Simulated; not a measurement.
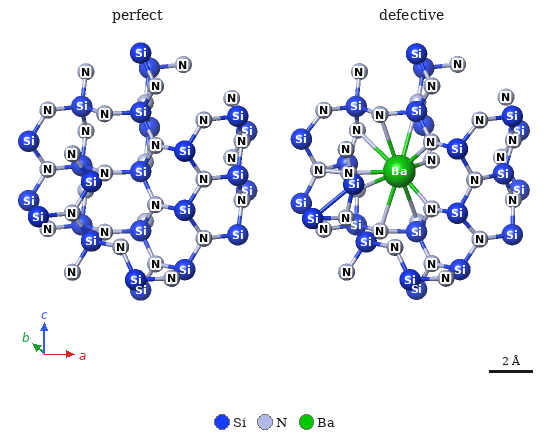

Left: perfect Si3N4. Right: the same region with one point defect, after relaxing the atoms in a supercell of 42 sites. Style: ball-and-stick. Shown: the atoms within 6.0 Å of one point, in a slice 5.0 Å thick across the line of sight, slightly off an axis.

These are results of DFT, PBEsol, PAW, plane waves, not measurements. (plane-wave cutoff 420 eV; k-point mesh 1 × 1 × 1; mesh shifted by (0.25, 0.25, 0.25); no spin polarisation) Fermi-Dirac smearing of 0.01 eV. The axes drawn are those of the host's conventional cell.

**Which defect is it?**

A silicon atom is replaced by barium.

The charge state of the cell is 0.

**What does the relaxation do around it?**

In the host the Si atom has 4 N at 1.73 to 1.74 Å; the Ba atom ends with 4 N at 2.36 to 2.55 Å, 1 Si at 2.82 Å. Of the host's atoms, a nitrogen atom moves furthest from its site, by 1.42 Å. The Ba atom itself moves about 0.74 Å from where it was put, the exact value depending on how a shift of the host is counted.

Limits of the set-up: the periodic images lie only 7.6 Å apart, so the values are limited by the cell's size.

The PBEsol relaxation behind this (42 atoms in its input) took 38 s (wall time) on 7 threads of Arm Neoverse V2. Launch command: `dft run in.yaml --threads 7 --pin off --max-ram 13300MiB --runs-dir r --events-out ev --progress --plain`. The machine was shared, and the program was a development build.
